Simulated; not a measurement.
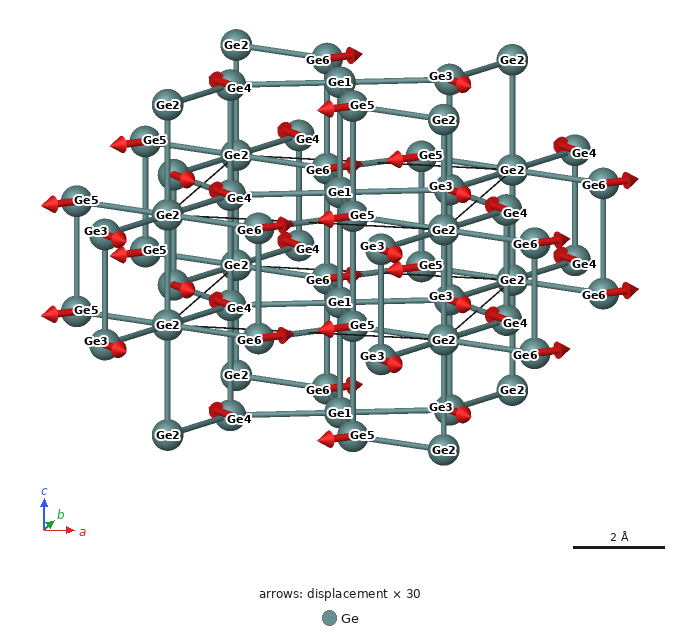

A relaxation of a crystal of Ge (a generated structure, set up in P4/mbm) (coarse preliminary run). The starting structure is drawn; red arrows show the displacements (the part carried along by the change of the cell is left out), magnified 30 times.

A ball-and-stick model of the cell of the calculation, seen slightly off an axis.

These are results of DFT PBE, scalar-relativistic, plane waves, PAW, not measurements.

Input file:
```yaml
crystal:
  lattice:
    - [6.32152423, 0.0, 0.0]
    - [0.0, 6.32152423, 0.0]
    - [0.0, 0.0, 2.50539978]
  atoms:
    - { symbol: Ge, position: [0.5, 0.5, 0.0] }
    - { symbol: Ge, position: [0.0, 0.0, 0.0] }
    - { symbol: Ge, position: [0.86317998, 0.63682002, 0.0] }
    - { symbol: Ge, position: [0.13682002, 0.36317998, 0.0] }
    - { symbol: Ge, position: [0.63682002, 0.13682002, 0.0] }
    - { symbol: Ge, position: [0.36317998, 0.86317998, 0.0] }
basis:
  ecutwfc: 420
kpoints:
  mp_grid: { grid: [4, 4, 6] }
hamiltonian:
  xc: pbe
scf:
  occupations: { method: gaussian, width: 0.1 }
  lower_state_search: "off"
output:
  forces: true
  stress: true
  eigenvalues: true
relax:
  adjacent_minimum: "off"
  f_tol: 0.04
  max_steps: 70
  cell: { stress_tol: 0.4 }
```

Launched with:
```bash
dft run input.yaml --threads 1 --pin off --max-ram 2048MiB --backend cpu --events-out ev --progress --plain --runs-dir out
```

Describe the change and its energy.

Answer. The energy falls by 272 meV per atom in 5 accepted moves (7 points after the start). Largest force component: 0.045 eV/Å at the start, 0.0014 eV/Å at the end. Pressure: 24.50 GPa at the start and 0.07 GPa at the end. The SCF was repeated twice at an unchanged geometry on a basis and grid sized afresh for the cell, which shifted the energy by 4.1 meV per atom at most. The largest moves relative to the cell, 0.031 Å, are those of Ge3, Ge4, Ge5 and Ge6. Ge3 goes along [1 −1 0]. The volume changes by +25.6 %, with a = b 6.322 → 6.742 Å (+6.7 %), c 2.505 → 2.767 Å (+10.5 %). Some distances before and after: Ge1–Ge1 2.505 → 2.767 Å, Ge1–Ge3 2.453 → 2.630 Å, Ge3–Ge4 2.446 → 2.547 Å. The space group stays P4/mbm (No. 127). Cost: 79 s on 1 thread of Arm Neoverse V1, on a shared host, peak memory 0.42 GiB.

Limits of the set-up: the k-point mesh may be coarse for a cell with partly filled bands.
